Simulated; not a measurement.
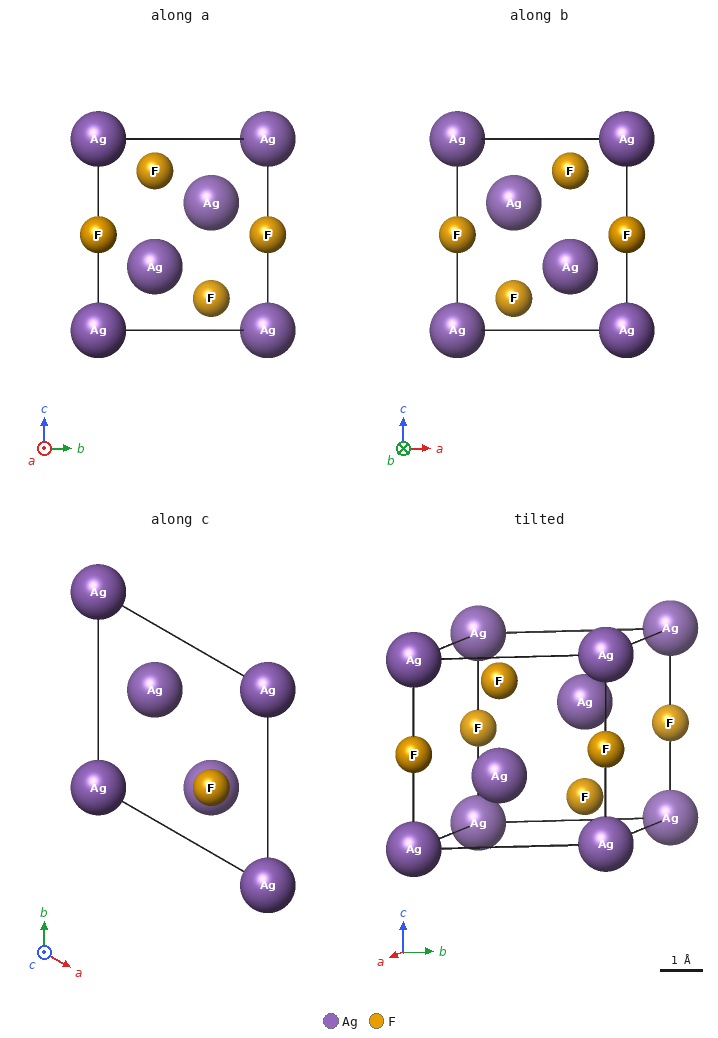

View along the a axis, along the b axis, along the c axis and slightly off an axis, drawn as a spheres-only model. The lines enclose the conventional unit cell; boundary atoms appear with their images.

Lattice parameters: a = 4.693 Å, b = 4.693 Å, c = 4.593 Å, α = 90.00°, β = 90.00°, γ = 120.00°.

> Express the structure as a table of Wyckoff sites.

Space group R-3m:H (No. 166).
```tsv
atom	site	x	y	z
Ag	3a	0.0000	0.0000	0.0000
F	3b	0.0000	0.0000	0.5000
```

The model was built from a structure type filled with these elements by a generator (whether the compound takes this form wasn't checked). Earlier steps of the study may have refined or changed the cell and positions. It went into a calculation with the program.

Timing: the PBE single point behind this (2 atoms in its input) took 2.6 s (wall time) on one thread of Intel Xeon Platinum 8488C (Sapphire Rapids), with a peak memory of 0.35 GiB. The host was shared, so the time is rough. The program was a development build.
